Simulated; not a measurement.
## Gd₂SeO₂: geometry relaxation (part 3 of 3)

The same run, continued: Gd₂SeO₂ (P-3m1, 5 atoms in the cell); DFT PBE+U, scalar-relativistic, plane waves, PAW, Ueff = 6 eV on Gd f, spin-polarised; cutoff 420 eV, 6×6×4 k-mesh, Gaussian smearing of 0.05 eV, collinear spins. It belongs to a series of runs on one base structure; here: volume × 1.020.

Geometry of the input (Å; fractional positions):
```
3.9414  0.0000  0.0000
-1.9707  3.4134  0.0000
0.0000  0.0000  6.9729
Gd 0.3333  0.6667  0.2896
Gd 0.6667  0.3333  0.7104
O  0.3333  0.6667  0.6257
O  0.6667  0.3333  0.3743
Se 0.0000  0.0000  0.0000
```

```
basis re-selected at this cell: Δ(F+E_penalty+E_count) = +4.362e-5 eV, ΔP = +0.000 GPa vs the last step (what re-selecting the basis moved, of the pressure what is left beyond the Pulay correction that the steps carried, after the strain that the cell walked since its last selection, with what the two solves' SCF thresholds leave and, on support functions, any second-order correction that the steps lacked; it is no measure of the basis error at this ecutwfc). This SCF's stress stands 3.18e-3 GPa from its target on what of the cell is left free (relax.cell.stress_tol is 1.00e-1 GPa) and its largest allowed force component is 5.01e-4 eV/Å (relax.f_tol is 1.00e-2 eV/Å): within both
SCF converged after 9 iterations
Magnetization: 14.0000 μB (39.0000 up, 25.0000 down)
Absolute magnetization: 14.2423 μB (∫|ρ↑−ρ↓|, with the PAW one-centre terms)
Spin contamination: 0.0168 ħ² per cell (⟨S²⟩ above its minimum at these occupations)
Per-site moments (μB) at R_I (Å): [(6.870963322964748, 0.9614201541978437), (6.87096332296475, 0.9614201541978439), (-0.03836630324409758, 0.9614201541978437), (-0.038366303244097726, 0.9614201541978439), (-0.036280968441595826, 1.2568386952056458)]
Free energy (F): -25278.261689 eV
Harris-Foulkes:  -25278.261689 eV  (|F-HF|=1.06e-10)
Internal energy: -25278.261689 eV  (E = F + TS)
E sigma→0 (E₀):  -25278.261689 eV
Fermi energy:    12.286566 eV
--- Per-component energies (eV) ---
  E_band       = -391.993803
  E_kinetic    = 1277.790506
  E_local      = -6877.804237  (includes V_loc(G=0)·N_el)
  E_nonlocal   = 70.913199
  E_hartree    = 3015.714575
  E_xc         = -723.249420
  E_vxc        = -798.663628  (∫ρ·V_xc dr)
  E_hubbard    = 0.276447  (on-site DFT+U / exact-exchange correction)
  E_vhub       = -41.675238  (the Hubbard potential's part of the band-sum identity)
  E_paw        = -15122.019998  (= ΣΔE_a)
  E_vpaw       = -53.987795  (= ΣTr[D̂ρ^β])
  E_aug_tail   = 0.004247  (compensation charges beyond the density's cutoff)
  E_ewald      = -6919.887008
  E_smearing   = -0.000000  (= −TS)
  E_closure    = 0.000000  (closes the sum)
  Σ components = -25278.261689   (vs F -25278.261689, Δ=0.00e0)
--- Specified on-site occupations, and those of the state reported ---
  electrons in the specified blocks: 14.0779 specified, 14.0760 found
  site 1 (l=f) ↓: largest change of an orbital's occupation 0.0003; electrons 0.0433 specified, 0.0422 found; spectral distance 0.0004
  site 0 (l=f) ↓: largest change of an orbital's occupation 0.0003; electrons 0.0433 specified, 0.0422 found; spectral distance 0.0004
  site 0 (l=f) ↑: largest change of an orbital's occupation 0.0001; electrons 6.9956 specified, 6.9958 found; spectral distance 0.0001
  site 1 (l=f) ↑: largest change of an orbital's occupation 0.0001; electrons 6.9956 specified, 6.9958 found; spectral distance 0.0001
--- Forces (eV/Å), atoms counted from 1 ---
  atom   1  Gd     0.00000000    -0.00000000    -0.00050095
  atom   2  Gd    -0.00000000     0.00000000     0.00050095
  atom   3  O      0.00000000    -0.00000000     0.00018993
  atom   4  O     -0.00000000     0.00000000    -0.00018993
  atom   5  Se     0.00000000     0.00000000     0.00000000
  max |Σ_I F_I| component: 1.85e-17 eV/Å
--- Stress (GPa, compression-positive) ---
       -1.961658       0.000000      -0.000000
       -0.000000      -1.961658       0.000000
       -0.000000       0.000000      -1.956890
  P = ⅓ Tr σ = -1.9601 GPa (-19.601 kbar)
--- Band table (eV; the first three rows and the last of 48) ---
  k-point 0 ↑: bands = ["-34.7276", "-34.7235", "-34.7235", "-34.6963", "-34.6963", "-33.0391", "-33.0092", "-10.9073", "-10.3481", "-10.3481", "-10.2817", "-10.2817", "-10.2709", "-5.8400", "-5.7669", "-0.3904", "4.2540", "4.2733", "4.2733", "4.2922", "4.2922", "4.3406", "4.3561", "4.3574", "4.3574", "4.3673", "4.3673", "4.3763", "4.3794", "4.3855", "7.4569", "7.4569", "7.5842", "7.9058", "7.9226", "7.9226", "10.5101", "11.2216", "11.2216", "13.5555", "14.6979", "14.6979", "15.2970", "16.0667", "16.0667", "16.0796", "17.3031", "17.3031"]
  k-point 1 ↑: bands = ["-34.7276", "-34.7235", "-34.7235", "-34.6963", "-34.6963", "-33.0386", "-33.0096", "-10.8880", "-10.3477", "-10.3477", "-10.2978", "-10.2821", "-10.2821", "-5.8405", "-5.7445", "-0.4290", "4.2603", "4.2716", "4.2716", "4.2871", "4.2871", "4.3250", "4.3423", "4.3611", "4.3611", "4.3725", "4.3725", "4.3764", "4.3793", "4.4235", "7.3858", "7.3959", "7.3959", "7.9739", "7.9739", "8.3723", "10.0614", "11.2765", "11.2765", "13.8808", "14.8590", "14.8590", "15.3545", "15.7547", "15.7547", "16.2058", "17.1741", "17.1741"]
  k-point 2 ↑: bands = ["-34.7276", "-34.7235", "-34.7235", "-34.6963", "-34.6963", "-33.0382", "-33.0101", "-10.8669", "-10.3473", "-10.3473", "-10.3265", "-10.2825", "-10.2825", "-5.8407", "-5.7223", "-0.4673", "4.2672", "4.2703", "4.2703", "4.2822", "4.2822", "4.3113", "4.3395", "4.3648", "4.3648", "4.3764", "4.3770", "4.3770", "4.3793", "4.4475", "7.2940", "7.3451", "7.3451", "8.0147", "8.0147", "9.1434", "9.2375", "11.3352", "11.3352", "14.2900", "15.1090", "15.1957", "15.1957", "15.3015", "15.3015", "16.6874", "17.0425", "17.0425"]
  k-point 23 ↓: bands = ["-34.7334", "-34.7294", "-34.7294", "-34.7019", "-34.7019", "-29.9246", "-29.9246", "-9.2641", "-9.2641", "-8.4124", "-8.2905", "-8.1120", "-8.1120", "-4.6989", "-4.6989", "0.0267", "7.3760", "7.3760", "7.7165", "8.4644", "8.4644", "9.1558", "9.3479", "9.8094", "9.8094", "14.2180", "14.9181", "15.4530", "15.4530", "15.5085", "15.5944", "15.5944", "15.6162", "15.6162", "15.6465", "15.7079", "15.7079", "15.7514", "15.7514", "15.7692", "15.8706", "16.3851", "16.3851", "17.5028", "18.1404", "18.1404", "18.4413", "18.4413"]
Occupation matrices written to [file]
--- Relaxed structure (5 steps of the walk, 4 accepted, 1 SCFs on fresh bases) ---
  F+E_penalty+E_count = -25278.26168886 eV   max|allowed force component| = 5.009e-4 eV/Å   (the final SCF, on the basis selected at the relaxed cell)
  cell:  # Å, volume = 93.8089 Å³
    - [3.9421543911326427, 2.88730511360937e-11, -1.3987504305046715e-20]
    - [-1.9710771955913262, 3.414005848346808, 2.797500861009711e-20]
    - [-2.4745870323707557e-20, 4.286110467745494e-20, 6.970215760908514]
  atoms:
    - { symbol: Gd, position: [0.33333333333333337, 0.6666666666666666, 0.2906163938080311] }
    - { symbol: Gd, position: [0.6666666666666666, 0.3333333333333333, 0.7093836061919689] }
    - { symbol: O, position: [0.33333333333333337, 0.6666666666666666, 0.6249985141434732] }
    - { symbol: O, position: [0.6666666666666666, 0.3333333333333333, 0.3750014858565268] }
    - { symbol: Se, position: [6.375063121558773e-35, 2.1628983672483203e-35, -9.329292233022912e-21] }
--- Löwdin populations: 5 sites ---
  site symbol       q [e]    m [muB]
     0     Gd     17.0833     7.0523
     1     Gd     17.0833     7.0523
     2      O      6.6376    -0.0352
     3      O      6.6376    -0.0352
     4     Se     16.4527    -0.0417
  spilling = 0.001647 (of n_electrons = 64.000000)
```

## File populations.tsv
```
# site	symbol	l	j	q_up	q_dn
# orbitals = lowdin
# n_electrons = 64.000000
# spilling = 0.001647
# projection_atom_Gd: [Kr 4d10] 4f7 5s2 5p6 5d1 6s2
# projection_atom_O: [He] 2s2 2p4
# projection_atom_Se: [Ar] 3d10 4s2 4p4
0	Gd	0_5S	-	0.985572	0.987382
0	Gd	0_6S	-	0.196236	0.183554
0	Gd	1_5P	-	2.989577	2.986527
0	Gd	2_5D	-	0.899343	0.804400
0	Gd	3_4F	-	6.997096	0.053641
1	Gd	0_5S	-	0.985572	0.987382
1	Gd	0_6S	-	0.196236	0.183554
1	Gd	1_5P	-	2.989577	2.986527
1	Gd	2_5D	-	0.899343	0.804400
1	Gd	3_4F	-	6.997096	0.053641
2	O	0_2S	-	0.852263	0.853899
2	O	1_2P	-	2.448917	2.482527
3	O	0_2S	-	0.852263	0.853899
3	O	1_2P	-	2.448917	2.482527
4	Se	0_4S	-	0.851643	0.853284
4	Se	1_4P	-	2.353915	2.394032
4	Se	2_3D	-	4.999926	4.999918
```

## Trajectory as extended XYZ (Å, eV, eV/Å), 6 frames, from step=1 to step=6
```
5
Lattice="3.9414 0.0000 0.0000 -1.9707 3.4134 0.0000 0.0000 0.0000 6.9729" Properties=species:S:1:pos:R:3:forces:R:3 step=1 energy=-25278.26077 pressure_GPa=-2.12
Gd    0.0000    2.2756    2.0196    0.0000   0.0000   0.1173
Gd    1.9707    1.1378    4.9533    0.0000   0.0000  -0.1173
O     0.0000    2.2756    4.3630    0.0000   0.0000  -0.0304
O     1.9707    1.1378    2.6099    0.0000   0.0000   0.0304
Se    0.0000    0.0000    0.0000    0.0000   0.0000   0.0000
5
Lattice="3.9380 0.0000 0.0000 -1.9690 3.4104 0.0000 0.0000 0.0000 6.9849" Properties=species:S:1:pos:R:3:forces:R:3 step=2 energy=-25278.25973 pressure_GPa=-1.80 accepted=F
Gd    0.0000    2.2736    2.0387    0.0000   0.0000  -0.1790
Gd    1.9690    1.1368    4.9461    0.0000   0.0000   0.1790
O     0.0000    2.2736    4.3688    0.0000   0.0000  -0.0624
O     1.9690    1.1368    2.6161    0.0000   0.0000   0.0624
Se    0.0000    0.0000    0.0000    0.0000   0.0000   0.0000
5
Lattice="3.9400 0.0000 0.0000 -1.9700 3.4121 0.0000 0.0000 0.0000 6.9778" Properties=species:S:1:pos:R:3:forces:R:3 step=3 energy=-25278.26163 pressure_GPa=-1.98
Gd    0.0000    2.2748    2.0273    0.0000   0.0000   0.0055
Gd    1.9700    1.1374    4.9505    0.0000   0.0000  -0.0055
O     0.0000    2.2748    4.3630    0.0000   0.0000  -0.0203
O     1.9700    1.1374    2.6148    0.0000   0.0000   0.0203
Se    0.0000    0.0000    0.0000    0.0000   0.0000   0.0000
5
Lattice="3.9409 0.0000 0.0000 -1.9705 3.4130 0.0000 0.0000 0.0000 6.9745" Properties=species:S:1:pos:R:3:forces:R:3 step=4 energy=-25278.26170 pressure_GPa=-1.97
Gd    0.0000    2.2753    2.0269    0.0000   0.0000  -0.0020
Gd    1.9705    1.1377    4.9476    0.0000   0.0000   0.0020
O     0.0000    2.2753    4.3600    0.0000   0.0000  -0.0112
O     1.9705    1.1377    2.6145    0.0000   0.0000   0.0112
Se    0.0000    0.0000    0.0000    0.0000   0.0000   0.0000
5
Lattice="3.9422 0.0000 0.0000 -1.9711 3.4140 0.0000 0.0000 0.0000 6.9702" Properties=species:S:1:pos:R:3:forces:R:3 step=5 energy=-25278.26173 pressure_GPa=-1.96
Gd    0.0000    2.2760    2.0257    0.0000   0.0000  -0.0005
Gd    1.9711    1.1380    4.9446    0.0000   0.0000   0.0005
O     0.0000    2.2760    4.3564    0.0000   0.0000   0.0002
O     1.9711    1.1380    2.6138    0.0000   0.0000  -0.0002
Se    0.0000    0.0000    0.0000    0.0000   0.0000   0.0000
5
Lattice="3.9422 0.0000 0.0000 -1.9711 3.4140 0.0000 0.0000 0.0000 6.9702" Properties=species:S:1:pos:R:3:forces:R:3 step=6 energy=-25278.26169 pressure_GPa=-1.96
Gd    0.0000    2.2760    2.0257    0.0000   0.0000  -0.0005
Gd    1.9711    1.1380    4.9446    0.0000   0.0000   0.0005
O     0.0000    2.2760    4.3564    0.0000   0.0000   0.0002
O     1.9711    1.1380    2.6138    0.0000   0.0000  -0.0002
Se    0.0000    0.0000    0.0000    0.0000   0.0000   0.0000
```

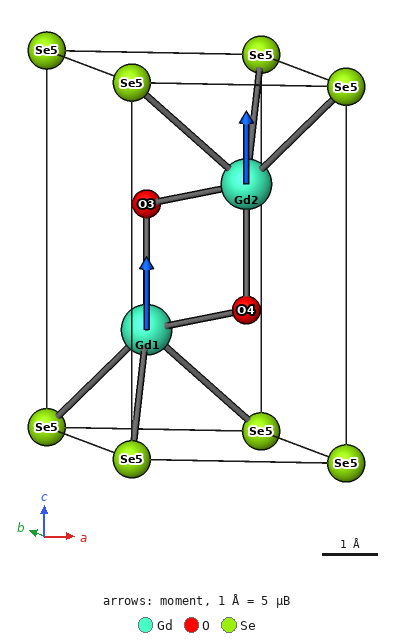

Figure 1. Magnetic moments of the sites as blue arrows (ball-and-stick view of the cell of the calculation, seen slightly off an axis; atoms are numbered from 1 in the order of the input); small moments hardly show. The run is collinear, so the axis drawn is arbitrary. Site moments: Gd1, Gd2 (6.87 μB). They are counted near the atoms and needn't add up to the moment of the cell.

Run time: the PBE+U fixed-volume relaxation behind this (5 atoms in its input) took 29 s on 4 threads of Arm Neoverse V1, with a peak memory of 0.65 GiB. The command was `dft run input.yaml --threads 4 --pin off --max-ram 8192MiB --backend cpu --events-out ev --progress --plain --runs-dir out`. The host was shared with other jobs. The program was a development build.
